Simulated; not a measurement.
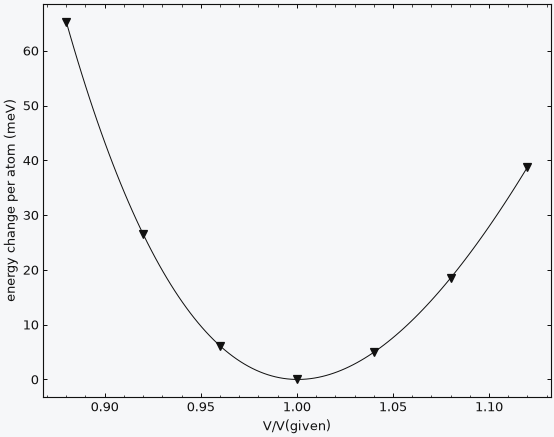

Plotted: energy change per atom against V/V(given).

How it was computed, with an electronic-structure code: plane-wave DFT, scalar-relativistic PAW made under PBE with cores redone for the functional, no dispersion; the given relaxed cell is scaled uniformly, energy at zero smearing counts from the unscaled cell, pressure at the given Fermi-Dirac smearing is positive in compression. Level: PBEsol, no spin polarisation.

Q: For which of these solids was it computed?
A. In, P6/mmm (No. 191), 25.9 Å³/atom
B. Hf, P6/mmm (No. 191), 21.4 Å³/atom
C. Ba, Fd-3m (No. 227), 50.9 Å³/atom

A: A, In: energy change per atom from 0.00 meV to 65.33 meV, V0 25.95 Å³/atom, B0 42.5 GPa. The others give: Ba, energy change per atom from 0.00 meV to 43.44 meV, V0 50.7 Å³/atom, B0 14.6 GPa; Hf, energy change per atom from 0 meV to 133 meV, V0 21.39 Å³/atom, B0 114 GPa.

Time and hardware: 21 timed runs behind this (PBEsol equation of state; inputs of 2 to 3 atoms) took 1.1 to 6.4 s of wall time each (median 3.2 s), on 2 threads of Intel Xeon 6975P-C (Granite Rapids), where recorded. Some hosts were shared, so the times are rough. The program was a development build.
